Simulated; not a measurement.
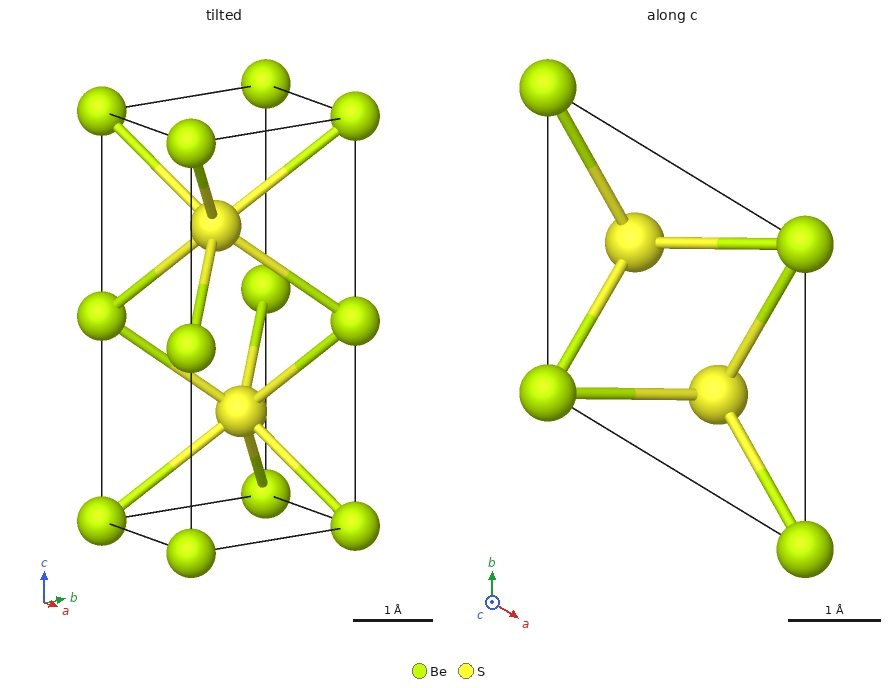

Drawn in the ball-and-stick manner and seen slightly off an axis and along the c axis. The wireframe shows the unit cell.

BeS, a = 3.301 Å, b = 3.344 Å, c = 5.255 Å, α = 90.00°, β = 90.00°, γ = 121.32°. Strictly the space group is P2_1/m (No. 11, within 0.01 Å). It is a distorted form of a primitive hexagonal structure, space group P6_3/mmc (No. 194) within 0.25 Å: nickel arsenide (NiAs) type. The cell started as a structure type filled with these elements by a generator (whether the compound takes this form wasn't checked). The cell was then strained or its atoms displaced on purpose. It was the input of a calculation with the program.

This one geometry was computed with an electronic-structure code (DFT, plane waves, PAW) at three levels of theory: r2SCAN, HSE06 and PBE. It was relaxed with r2SCAN and then strained.

> Which level gives the highest pressure at this volume, and what does that say about its equilibrium volume?

Highest: r2SCAN (0.2 GPa) and PBE (0.0 GPa), which points to the largest equilibrium volume. Lowest, with the smallest volume: HSE06 (-1.6 GPa). Levels within 0.5 GPa of each other can't be told apart.

> How does the band gap change with the level of theory?

PBE: a gap of 1.48 eV, indirect; r2SCAN: a gap of 1.83 eV, indirect; HSE06: a gap of 2.29 eV, indirect.

> Collect the results in a table.

| level | cutoff (eV) | k-mesh of the run's cell | gap (eV) | pressure (GPa) |
| --- | --- | --- | --- | --- |
| r2SCAN | 500 | 12×12×6 | 1.83 | 0.2 |
| HSE06 | 420 | 6×6×4 | 2.29 | -1.6 |
| PBE | 420 | 12×12×6 | 1.48 | 0.0 |

Gaps are taken on the k-mesh or band path of each run.

Wall-clock times with 4 atoms in the input: PBE single point, 6.3 s; r2SCAN single point, 14 s; HSE06 single point, 60 s. They ran on 4 threads of Arm Neoverse N1. Launch command: `dft run input.yaml --threads 4 --pin off --max-ram 3686MiB --backend cpu --events-out ev --progress --plain --runs-dir out`. This isn't a like-for-like benchmark. The hosts were shared, and the program was a development build.
